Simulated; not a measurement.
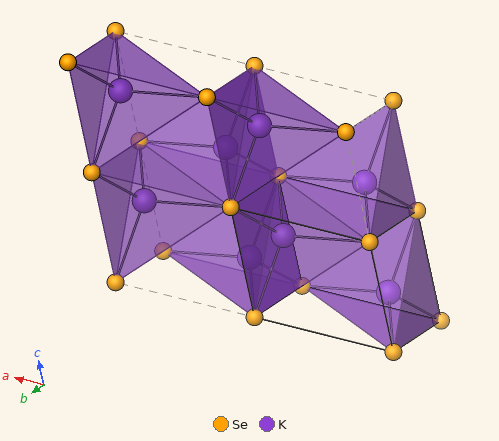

The figure gives a polyhedral picture of the atoms, viewed from a general direction. The simulation cell (solid box) is repeated to 2×1×2 cells.

The program read this input:
```yaml
crystal:
  lattice:
    - [0.0, 4.0459652068, 4.0459652068]
    - [4.0459652068, 0.0, 4.0459652068]
    - [4.0459652068, 4.0459652068, 0.0]
  atoms:
    - { symbol: Se, position: [0.0, 0.0, 0.0] }
    - { symbol: K, position: [0.25, 0.25, 0.25] }
    - { symbol: K, position: [0.75, 0.75, 0.75] }
kpoints:
  mp_grid: { grid: [6, 6, 6] }
  band_path:
    path:
      - [0.0, 0.0, 0.0]
      - [0.5, 0.0, 0.5]
      - [0.625, 0.25, 0.625]
      - [0.375, 0.375, 0.75]
      - [0.5, 0.5, 0.5]
      - [0.5, 0.25, 0.75]
    npoints: 1
hamiltonian:
  xc: pbe
scf:
  occupations: { method: fermi_dirac, width: 0.02 }
  n_extra_bands: 4
output:
  forces: true
  stress: true
  eigenvalues: true
```

Electronic-structure method: unnamed code, DFT, PBE, plane waves, PAW. Parameters: a basis cut at 420 eV, k-points on a 6×6×6 grid, Fermi-Dirac smearing of 0.02 eV, no spin polarisation.

Question: Metal or not?

Answer: A semiconductor at this level, with a gap of 1.81 eV, indirect; the smallest direct gap is 1.85 eV.

Question: What pressure does the calculation give for this cell?

Answer: The computed pressure is -1.6 GPa (stretched: it would shrink).

It derives from a structure type filled with these elements by a generator (whether the compound takes this form wasn't checked). The cell was then strained or its atoms displaced on purpose. A calculation with the program used it as input.

Timing: the PBE single point behind this (3 atoms in its input) took 0.91 s on 4 threads (processor not recorded). The program was a development build.
